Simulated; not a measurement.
Consider TePb (slab).

```xyz
2
Lattice="4.2878 0.0000 0.0000 -2.1439 3.7133 0.0000 0.0000 0.0000 27.1582" Properties=species:S:1:pos:R:3 pbc="T T T"
Pb    0.0000    2.4756    7.3612
Te    2.1439    1.2378    9.0388
```

Started from the honeycomb monolayer prototype, which need not be the ambient phase.

These are results of DFT, r2SCAN, plane waves, PAW, not measurements.

> Predict the valence pseudo-density and electron localisation function between the atoms.

Te–Pb (2.99 Å): the density is about 0.31 e/Å³ at the midpoint; the ELF peaks at about 0.70 in the valence shell of Te, 1.3 Å from its nucleus, and drops to about 0.30 between the two atoms.

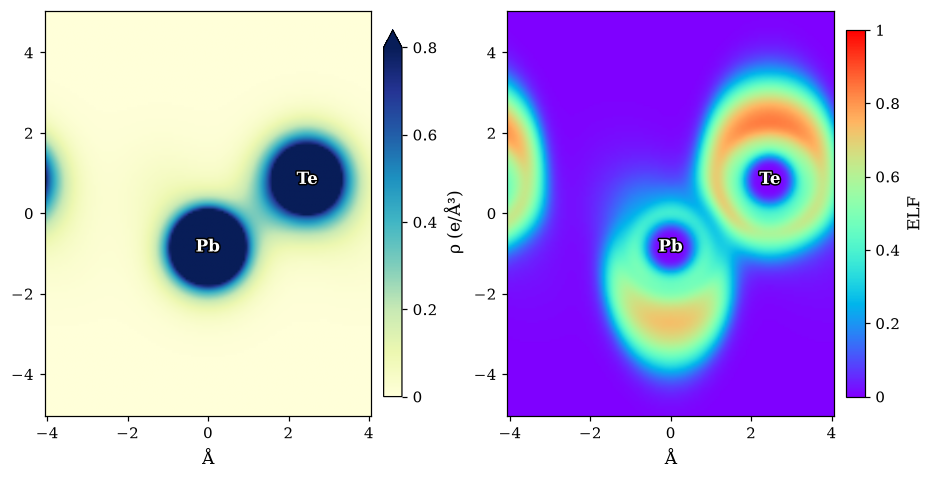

Computed valence pseudo-density and electron localisation function on the (110) plane of the calculation cell, a cut from vacuum to vacuum, in this order. 

The density is the valence pseudo-density of a PAW calculation; it isn't the true density close to the nuclei.

The r2SCAN single point behind this (2 atoms in its input) needed 18 s (wall time) on 2 threads of AMD EPYC 7R13 (Zen 3), with a peak memory of 1.4 GiB. The host was shared, and the program was a development build.
